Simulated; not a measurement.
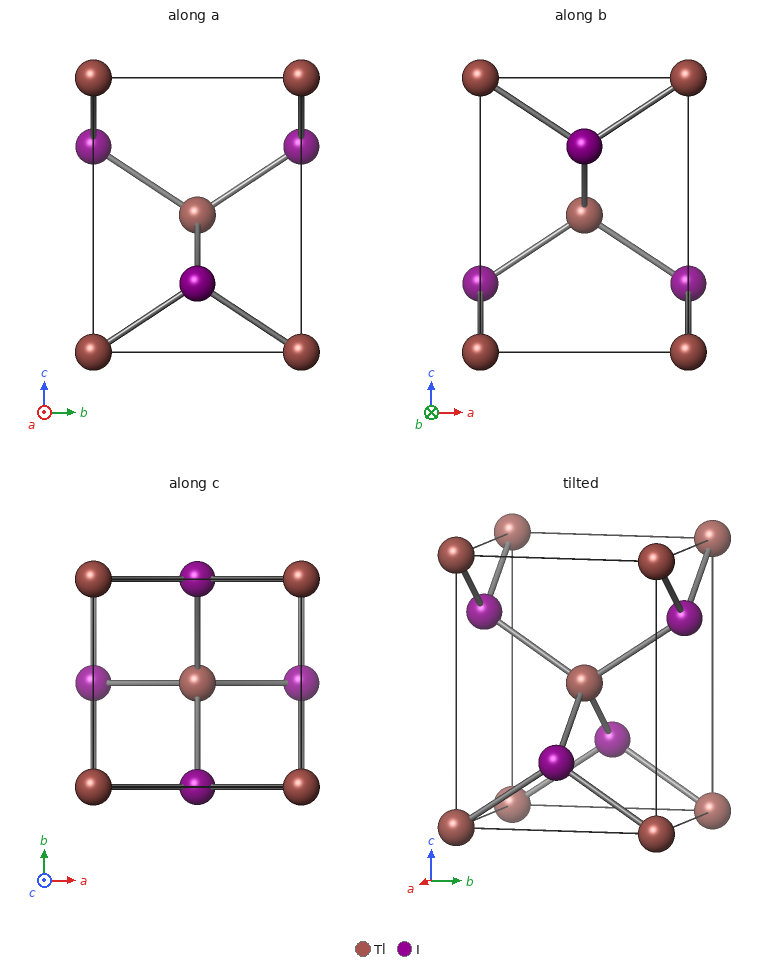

Drawn in the ball-and-stick manner and seen along the a axis, along the b axis, along the c axis and slightly off an axis. Thin lines show the conventional unit cell, with boundary atoms drawn in all their periodic places.

Lattice parameters: a = 5.6977 Å, b = 5.6977 Å, c = 7.5163 Å, α = 90.000°, β = 90.000°, γ = 90.000°.

Express the structure as a CIF with its space group and independent sites.

```cif
data_structure
_symmetry_space_group_name_H-M 'I -4 m 2'
_symmetry_Int_Tables_number 119
_cell_length_a 5.6977
_cell_length_b 5.6977
_cell_length_c 7.5163
_cell_angle_alpha 90.000
_cell_angle_beta 90.000
_cell_angle_gamma 90.000
_cell_volume 244.00
loop_
_atom_site_label
_atom_site_type_symbol
_atom_site_symmetry_multiplicity
_atom_site_Wyckoff_symbol
_atom_site_fract_x
_atom_site_fract_y
_atom_site_fract_z
_atom_site_occupancy
Tl1 Tl 2 a 0.0000 0.0000 0.0000 1
I1 I 2 c 0.5000 0.0000 0.7500 1
```

It goes back to a structure type filled with these elements by a generator (whether the compound takes this form wasn't checked). The cell was then strained or its atoms displaced on purpose. It went into a calculation with the program.

The r2SCAN single point behind this (2 atoms in its input) took 5.6 s (wall time) on 4 threads of Arm Neoverse V1, with a peak memory of 0.74 GiB. Command: `dft run input.yaml --threads 4 --pin off --max-ram 3686MiB --backend cpu --events-out ev --progress --plain --runs-dir out`. The host was shared, and the program was a development build.
